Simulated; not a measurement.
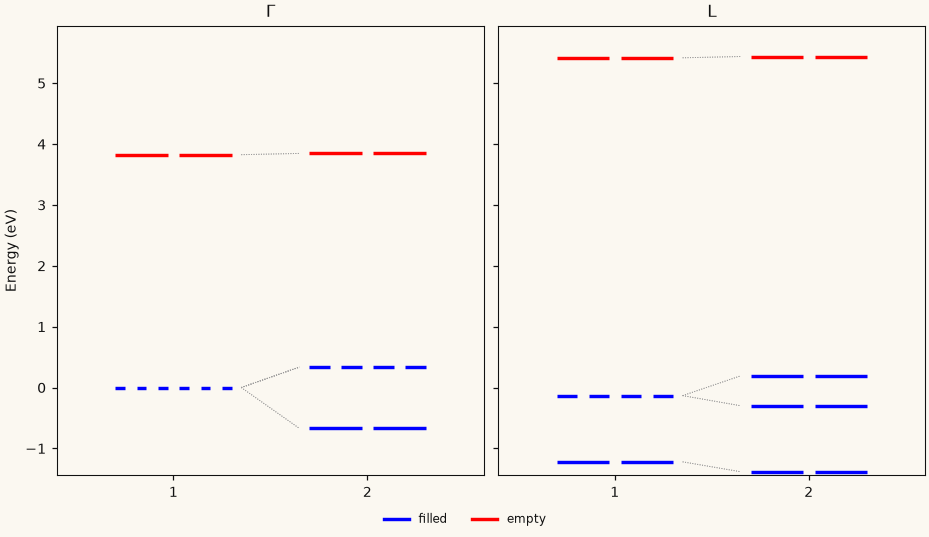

Levels at Γ and L, each bar one state with spin counted. Zero is the valence top without spin-orbit coupling, and the two sets are aligned on the mean of the six top valence states at Γ.

System: zincblende NaI, space group F-43m, 2 atoms in the primitive cell, relaxed with r2SCAN; cubic a = 7.086 Å. Run without spin-orbit coupling: PBE, built-in PAW set, 6×6×6 k mesh, 420 eV cutoff, Fermi-Dirac smearing of 0.02 eV. Run with it: PBE, built-in PAW set, 6×6×6 k mesh, 420 eV cutoff, fixed occupations. Neither carries moments.

### Which column includes spin-orbit coupling?

Column 2: it splits levels that are degenerate in column 1.

### How does spin-orbit coupling split the valence top at Γ?

The threefold valence top at Γ (six states with spin) splits into a fourfold level on top and a twofold one 1.01 eV below it, the split-off level.

### What happens to the direct gaps?

The vertical gap goes from 3.83 to 3.51 eV at Γ and from 5.55 to 5.24 eV at L. A third of the splitting is 0.34 eV, which accounts for the change at Γ: the fourfold level rises by about that much.

### And the smallest gap over all k points computed?

It narrows from 3.83 eV (valence top at Γ, conduction bottom at Γ) to 3.51 eV.

LDA, GGA and most meta-GGA functionals understate gaps. The usual form of NaI is rocksalt.

Cost: of two timed runs behind this (inputs of 2 atoms), the shorter needed 0.95 s of wall time and the longer 4.5 s, on 2 to 4 threads of Arm Neoverse V2 or Intel Xeon 6975P-C (Granite Rapids). For example: PBE single point, 0.95 s on 4 threads. Launch command of the longer: `dft run input.yaml --threads 2 --pin off --max-ram 2211MiB --backend cpu --events-out ev --progress --plain --runs-dir out`. The hosts were shared, and the program was a development build.
